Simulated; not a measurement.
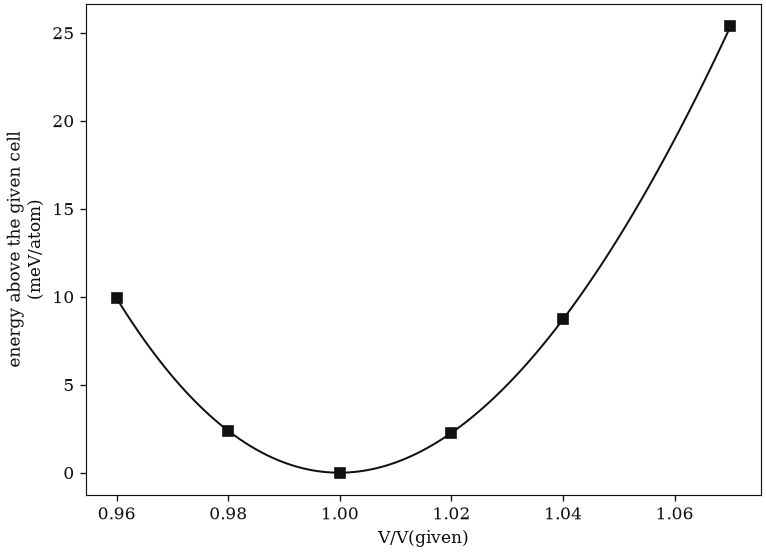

The figure shows the energy above the given cell against V/V(given) for LaAs, space group Pm-3m (No. 221) (cell built by us, not taken from a database).

Cell as given: a = 3.743 Å, b = 3.743 Å, c = 3.743 Å, α = 90.00°, β = 90.00°, γ = 90.00°; 2 atoms.

Method: plane-wave density functional theory, PAW datasets, Gaussian smearing 0.05 eV: equation of state, the given cell scaled in volume with shape and atoms relaxed at each volume; third-order Birch-Murnaghan fit. Level: r2SCAN, no spin polarisation.

- PAW set: soft_2
- wave cutoff: 500 eV
- k mesh: 10×10×10

V(given) is 26.22 Å³/atom.

This calculation gives: equilibrium volume 26.22 Å³/atom and bulk modulus 70.9 GPa.

Now As is replaced by Zn on all its sites, which gives LaZn in the same structure. Predict the effect.

The equilibrium volume rises from 26.22 to 26.45 Å³/atom (+0.9 %) and the bulk modulus falls from 70.9 to 49.7 GPa (−30 %).

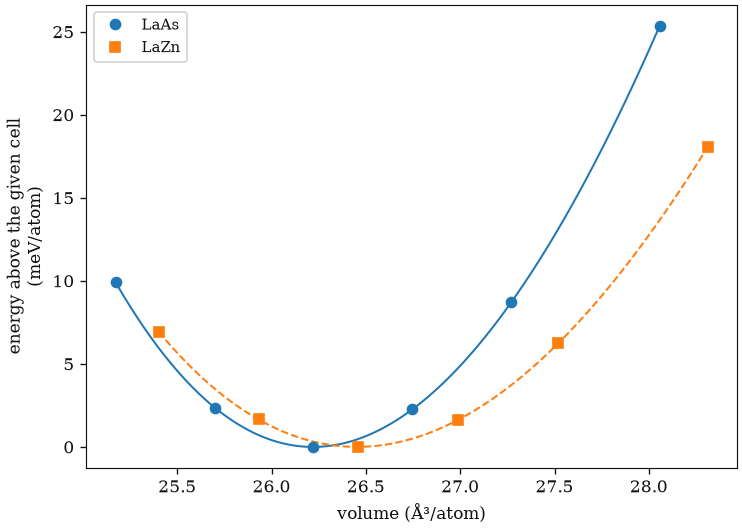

The two results together.

For LaAs, limits of the calculation: a displaced or strained cell of this compound lies below its relaxed cell.

V0 and the bulk modulus come from third-order Birch–Murnaghan fits.

Timing: 12 of the runs behind this (r2SCAN single point; inputs of 2 atoms) needed 4.4 to 29 s of wall time each (median 7.7 s), on 2 threads of Arm Neoverse N1 or Arm Neoverse V1. Launch command: `dft run input.yaml --threads 2 --pin off --max-ram 2662MiB --backend cpu --events-out ev --progress --plain --runs-dir out`. The hosts were shared, and the program was a development build.
